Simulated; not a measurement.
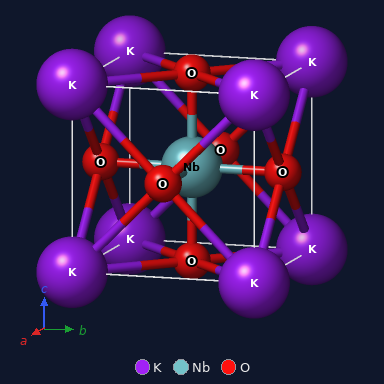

System: KNbO₃, space group Pm-3m (No. 221) (cell built by us, not taken from a database). The picture shows the cell.

Input file:
```
crystal:
  lattice:
    - [3.9864902692, 0.0, 0.0]
    - [0.0, 3.9864902692, 0.0]
    - [0.0, 0.0, 3.9864902692]
  atoms:
    - { symbol: K, position: [0.0, 0.0, 0.0] }
    - { symbol: Nb, position: [0.5, 0.5, 0.5] }
    - { symbol: O, position: [0.5, 0.5, 0.0] }
    - { symbol: O, position: [0.5, 0.0, 0.5] }
    - { symbol: O, position: [0.0, 0.5, 0.5] }
kpoints:
  mp_grid: { grid: [6, 6, 6] }
hamiltonian:
  xc: pbesol
scf:
  occupations: { method: fixed }
phonons:
  method: dfpt
  dielectric: true
  qpoints: [[0, 0, 0]]
  rigid_motions: translations
```

Launched with:
```bash
dft run input.yaml --threads 4 --pin off --max-ram 7372MiB --backend cpu --events-out ev --progress --plain --runs-dir out
```

Method: Born effective charges by linear response at the zone centre, in units of the proton charge, Cartesian axes of the given cell; DFT, PBEsol, plane waves, PAW. Level: PBEsol, no spin polarisation.

```json
{"setting": "periodic directions", "value": "3"}
{"setting": "potentials", "value": "PAW"}
{"setting": "wave cutoff", "value": "420 eV"}
{"setting": "k mesh", "value": "6×6×6"}
```

Predict the mean Born effective charge of each atom. The cases: K; Nb; O 1; O 2; O 3.

The largest in size is that of Nb, 9.59 e, and the charges add up to 0.00 e. O 1, O 2 and O 3 are equally anisotropic; for O 1: its diagonal components run from −7.27 to −1.73 e.

```csv
atom,mean Born effective charge (e),Born charge xx (e),Born charge zz (e)
K,1.1,1.137,1.137
Nb,9.6,9.587,9.587
O 1,-3.6,-1.728,-7.268
O 2,-3.6,-1.728,-1.728
O 3,-3.6,-7.268,-1.728
```

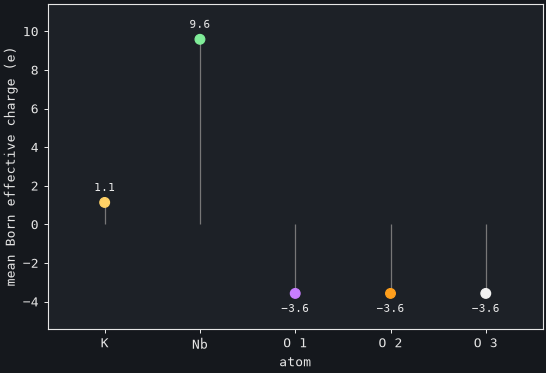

Note: response not fully shown to be converged on the k mesh.

Cost: the PBEsol phonon run behind this needed 17 s of wall time on 4 threads of Intel Xeon 6975P-C (Granite Rapids), with a peak memory of 0.81 GiB. The host was shared with other jobs. The program was a development build.
